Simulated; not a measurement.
# H4C: what the fields show

Input file:

```
crystal:
  lattice:
    - [0.7922461961, 0.4574035546, 12.188847404]
    - [-0.7922461961, 0.4574035546, 12.188847404]
    - [0.0, -0.9148071092, 12.188847404]
  atoms:
    - { symbol: H, position: [0.4078750772, 0.4078750772, 0.4078750772] }
    - { symbol: H, position: [0.8035979461, 0.8035979461, 0.8035979461] }
    - { symbol: H, position: [0.1964020539, 0.1964020539, 0.1964020539] }
    - { symbol: H, position: [0.5921249228, 0.5921249228, 0.5921249228] }
    - { symbol: C, position: [0.0, 0.0, 0.0] }
kpoints:
  mp_grid: { grid: [20, 20, 20] }
  band_path:
    path:
      - [0.0, 0.0, 0.0]
      - [0.5, 0.5, 0.5]
      - [0.8323945129, 0.1676054871, 0.5]
      - [0.5, -0.1676054871, 0.1676054871]
      - [0.5, 0.0, 0.0]
      - [0.3338027435, -0.3338027435, 0.0]
      - [0.6661972565, 0.0, 0.3338027435]
      - [0.5, 0.0, 0.5]
    npoints: 1
hamiltonian:
  xc: r2scan
  dispersion: rvv10
scf:
  occupations: { method: fermi_dirac, width: 0.03 }
  n_extra_bands: 5
output:
  forces: true
  stress: true
  eigenvalues: true
  write_density: true
  write_potential: true
  elf: true
  volumetric_format: npy
```

Launched as:

```sh
dft run input.yaml --threads 2 --pin off --max-ram 2211MiB --backend cpu --events-out ev --progress --plain --runs-dir out
```

Below, planes, directions and counts refer to the conventional cell (a = 1.58 Å, b = 1.58 Å, c = 36.57 Å, α = 90.00°, β = 90.00°, γ = 120.00°).

Space group R-3m; a cell that goes back to a database of computed crystals (as listed there, or changed since), not necessarily the ambient phase; started from the Li4Mg-166 prototype, which need not be the ambient phase.

All numbers below come from an electronic-structure code, DFT, r2SCAN+rVV10, plane waves, PAW.

In a PAW calculation such maps are meaningful between the atoms, not at the nuclei.

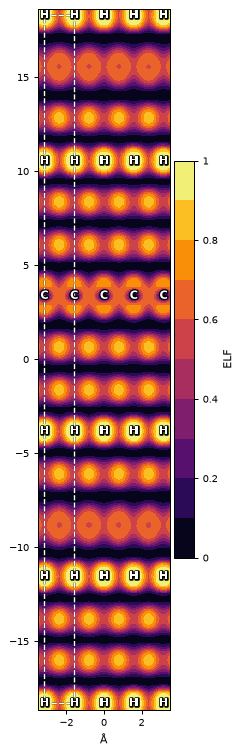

Figure 1. Electron localisation function on the (010) plane of the conventional cell.

Interpret the plot.

The section cuts through H and C sites. Atoms just off the plane (H, 0.5 Å away and C, 0.5 Å away) can leave unmarked features too. C–C (1.58 Å): the ELF peaks at about 0.65 between the atoms. H–H (1.58 Å): the ELF is about 0.55 at the midpoint.

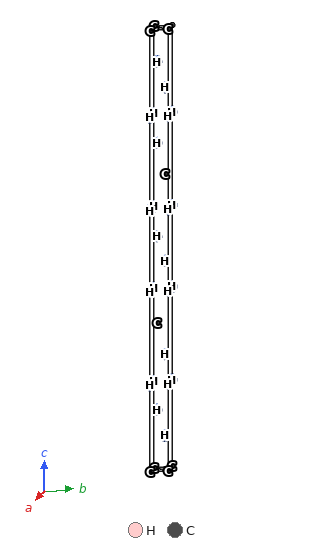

Figure 2. Isosurface of the electron localisation function at 0.9 (blue), seen slightly off an axis. Only the valence region is drawn (cores and ρ < 0.01 e/Å³ removed). Sticks mark near contacts.

Identify the bonds, lone pairs and shells in this picture.

The ELF exceeds this value in twelve regions around hydrogen nuclei, counted in one cell of 15 atoms. Regions shared between cells count once.

The r2SCAN+rVV10 single point behind this (5 atoms in its input) took 25 s (wall time) on 2 threads of Arm Neoverse V2, with a peak memory of 0.61 GiB. The host was shared with other jobs. The program was a development build.
